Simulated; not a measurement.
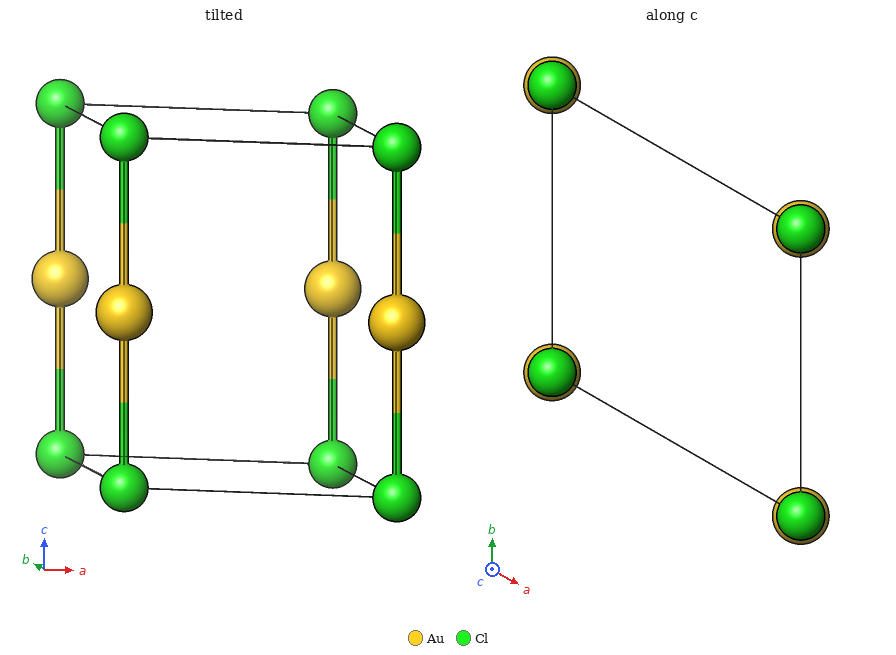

Crystal structure, ball-and-stick style, seen slightly off an axis and along the c axis. Lines trace the edges of the conventional unit cell. Cell: a = 3.74 Å, b = 3.74 Å, c = 4.63 Å, α = 90.00°, β = 90.00°, γ = 120.00°.

The cell started as a random cell made by a generator, so it need not be a real form of the compound. Earlier steps of the study may have refined or changed the cell and positions. It went into a calculation with the program.

Question: Describe the arrangement of the atoms.

Answer: The material is AuCl. Its lattice is primitive hexagonal, its space group P6/mmm (No. 191). Atoms per cell: 2 (1 Au, 1 Cl). Au is linked to two Cl in a linear arrangement at about 2.3 Å. Cl is linked to two Au in a linear arrangement at about 2.3 Å. The bonds build AuCl chains along [001].

The numbers come from DFT PBE, scalar-relativistic, plane waves, PAW, using E_cut = 420 eV, 18×18×12 k-points, Gaussian smearing of 0.1 eV, no spin polarisation.

Question: Classify it as metallic or gapped, with the value.

Answer: No gap: in this calculation bands cross the Fermi level.

Question: State the Bader charges by element.

Answer: Au +0.38 e; Cl -0.38 e.

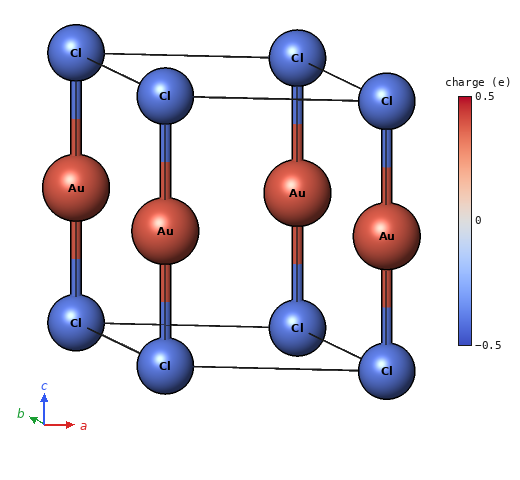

The atoms coloured by those charges. The run's cell of 2 atoms is drawn.

Question: Do the forces and the stress vanish for this geometry?

Answer: Yes. All forces vanish to within 0.01 eV/Å. The pressure is 0.0 GPa, close to zero.

Run time: the PBE single point behind this (2 atoms in its input) took 40 s of wall time on one thread of Arm Neoverse V1, with a peak memory of 0.54 GiB. Launch command: `dft run input.yaml --threads 1 --pin off --max-ram 2560MiB --backend cpu --events-out ev --progress --plain --runs-dir out`. The host was shared, so the time is rough. The program was a development build.
